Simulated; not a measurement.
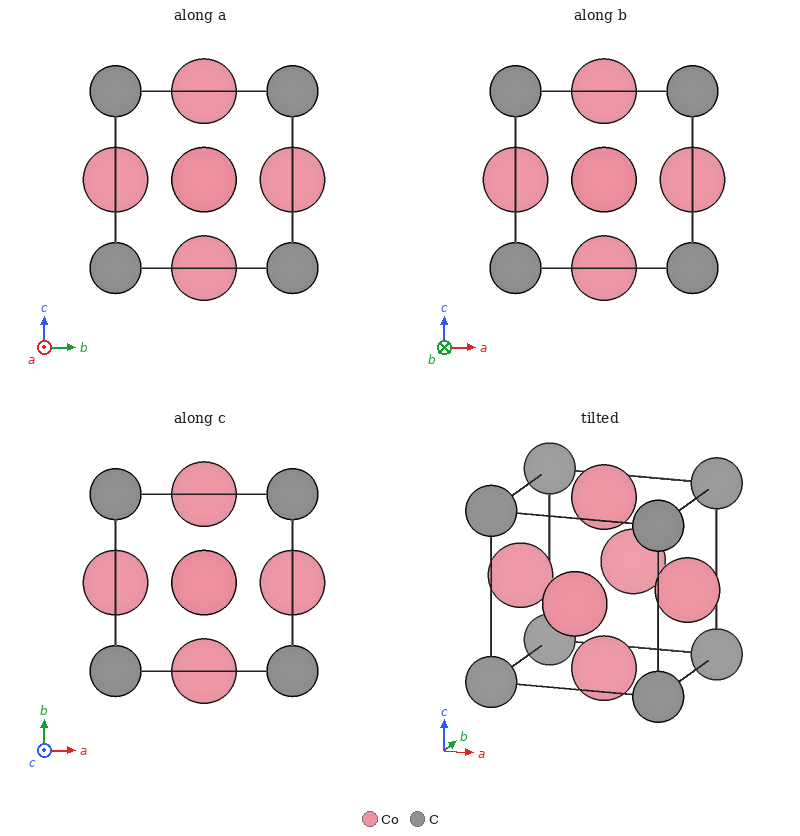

View along the a axis, along the b axis, along the c axis and slightly off an axis, drawn as a spheres-only model. The frame is the conventional unit cell; atoms at its boundary are shown with their periodic copies.

Lattice parameters: a = 3.3215 Å, b = 3.3215 Å, c = 3.3215 Å, α = 90.000°, β = 90.000°, γ = 90.000°.

Question: From the views, write a CIF in P1 with every atom of the cell.

Answer:
```cif
data_structure
_symmetry_space_group_name_H-M 'P 1'
_symmetry_Int_Tables_number 1
_cell_length_a 3.3215
_cell_length_b 3.3215
_cell_length_c 3.3215
_cell_angle_alpha 90.000
_cell_angle_beta 90.000
_cell_angle_gamma 90.000
_cell_volume 36.64
loop_
_atom_site_label
_atom_site_type_symbol
_atom_site_fract_x
_atom_site_fract_y
_atom_site_fract_z
_atom_site_occupancy
Co1 Co 0.0000 0.5000 0.5000 1
Co2 Co 0.5000 0.0000 0.5000 1
Co3 Co 0.5000 0.5000 0.0000 1
C1 C 0.0000 0.0000 0.0000 1
```

It goes back to a structure type filled with these elements by a generator (whether the compound takes this form wasn't checked). The geometry was optimised with DFT PBE, scalar-relativistic, plane waves, PAW.

Run time: the PBE cell relaxation behind this (4 atoms in its input) took 2.4 min (wall time) on one thread of Intel Xeon Platinum 8259CL (Skylake/Cascade Lake), with a peak memory of 0.57 GiB. The host was shared, so the time is rough. The program was a development build.
